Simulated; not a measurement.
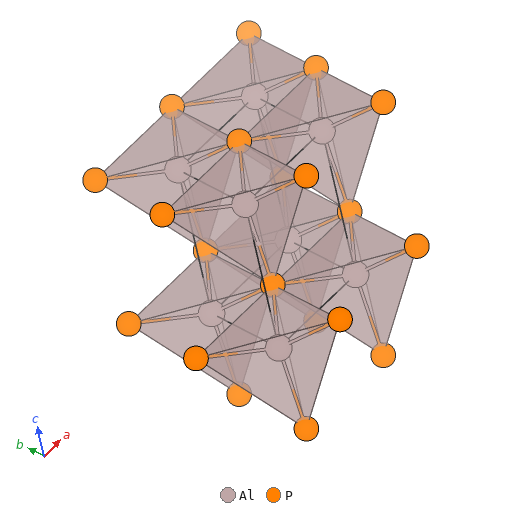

System: AlP, space group F-43m (No. 216) (cell built by us, not taken from a database). The picture shows the cell.

The given structure:
```xyz
2
Lattice="0.0000 2.6823 2.6823 2.6823 0.0000 2.6823 2.6823 2.6823 0.0000" Properties=species:S:1:pos:R:3 pbc="T T T"
Al    0.0000    0.0000    0.0000
P     1.3412    1.3412    1.3412
```

How it was computed, with an electronic-structure code: proper piezoelectric stress tensor of an insulator from Berry phases at small strains, Voigt columns xx yy zz yz xz xy, Cartesian axes of the cell vectors; plane waves with PAW datasets, Γ-centred k mesh. Level: r2SCAN with D3(BJ), no spin polarisation.

- wave cutoff: 500 eV
- k mesh: 10×10×10
- occupations: fixed
- pressure: 5.2 GPa
- ions: relaxed
- strain amplitude: 0.002

Predict the piezoelectric tensor e in Voigt notation.

The largest components, equal in size at 0.153 C/m², are e14, e25 and e36. Three components exceed 1 % of the largest: e14 = 0.153, e25 = 0.153, e36 = 0.153 C/m².

|  | xx | yy | zz | yz | xz | xy |
| --- | --- | --- | --- | --- | --- | --- |
| x | 0.000 | 0.000 | 0.000 | 0.153 | 0.000 | 0.000 |
| y | 0.000 | 0.000 | 0.000 | 0.000 | 0.153 | 0.000 |
| z | 0.000 | 0.000 | 0.000 | 0.000 | 0.000 | 0.153 |

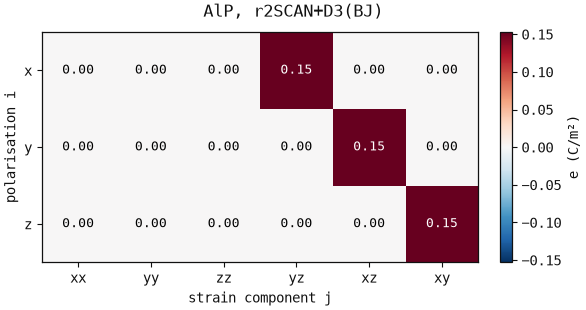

Caveats: dispersion damping borrowed.

Timing: the r2SCAN+D3(BJ) elastic-constant run behind this (2 atoms in its input) took 3.8 min on one thread of Arm Neoverse N1, with a peak memory of 0.61 GiB. Launch command: `dft run input.yaml --threads 1 --pin off --max-ram 2560MiB --backend cpu --events-out ev --progress --plain --runs-dir out`. The host was shared, and the program was a development build.
